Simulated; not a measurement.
AlBH6

Input file:

```
crystal:
  lattice:
    - [4.0032750215, 0.051444887, -0.0398450539]
    - [1.9575395082, 3.4928739951, 0.0733098834]
    - [0.0068867248, 2.2167410878, 3.6333540029]
  atoms:
    - { symbol: Al, position: [0.0, 0.0, 0.0] }
    - { symbol: B, position: [0.5, 0.0, 0.5] }
    - { symbol: H, position: [0.7140133668, 0.8591259191, 0.2771420886] }
    - { symbol: H, position: [0.2859866332, 0.1408740809, 0.7228579114] }
    - { symbol: H, position: [0.5731016343, 0.5632266973, 0.722737279] }
    - { symbol: H, position: [0.4268983657, 0.4367733027, 0.277262721] }
    - { symbol: H, position: [0.1362538071, 0.1496567073, 0.2772996569] }
    - { symbol: H, position: [0.8637461929, 0.8503432927, 0.7227003431] }
kpoints:
  mp_grid: { grid: [8, 8, 6] }
hamiltonian:
  xc: r2scan
  dispersion: rvv10
scf:
  occupations: { method: fermi_dirac, width: 0.03 }
relax:
  f_tol: 0.01
  cell: {}
  max_steps: 120
output:
  write_density: true
  write_potential: true
  elf: true
  volumetric_format: npy
```

Launched as:

```sh
dft run input.yaml --threads 4 --pin off --max-ram 4608MiB --backend cpu --events-out ev --progress --plain --runs-dir out
```

Below, planes, directions and counts refer to the conventional cell (a = 4.05 Å, b = 4.05 Å, c = 10.71 Å, α = 89.99°, β = 89.99°, γ = 120.01°).

The fields are those of the run's last geometry, not of the input's.

Space group R-3 (the run itself found P-1); a cell that goes back to a database of computed crystals (as listed there, or changed since), not necessarily the ambient phase; started from the CuSnF6-2 prototype, which need not be the ambient phase.

All numbers below come from DFT, r2SCAN+rVV10, plane waves, PAW.

In a PAW calculation such maps are meaningful between the atoms, not at the nuclei.

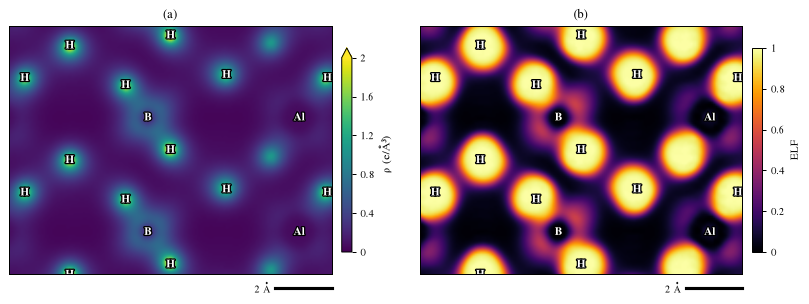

Figure 1. (a) valence charge density (pseudo); (b) electron localisation function on the (11̄0) plane of the conventional cell.

What does the map show?

- The section cuts through Al, B and H sites.
- Atoms just off the plane (H, 0.3 Å away) can leave unmarked features too.
- B–H (1.40 Å): the density is about 0.72 e/Å³ at the midpoint; the ELF climbs to about 1 towards the hydrogen, as it does in any bond to H.
- Al–H (1.72 Å): ρ at the midpoint is about 0.32 e/Å³; the ELF climbs to about 1 towards the hydrogen.
- Between the atoms the lowest density in this plane is 0.03 e/Å³.

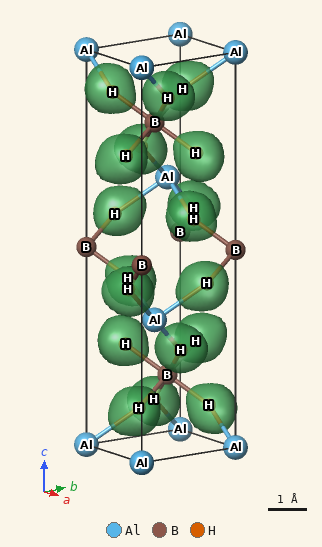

Figure 2. Isosurface of the electron localisation function at 0.85 (green), seen slightly off an axis. Core shells and regions of very low density are left out. Sticks mark near contacts.

Describe the localisation domains.

The surface consists of 18 regions around hydrogen nuclei, counted in one cell of 24 atoms. Regions shared between cells count once.

Does the calculation give a band gap?

It is gapped, with a Kohn–Sham gap of 0.32 eV on the k-point mesh (the band edges may lie off the mesh, which would make the gap smaller).

The r2SCAN+rVV10 relaxation behind this (8 atoms in its input) took 38 s on 4 threads of Arm Neoverse V1, with a peak memory of 0.71 GiB. The host was shared, and the program was a development build.
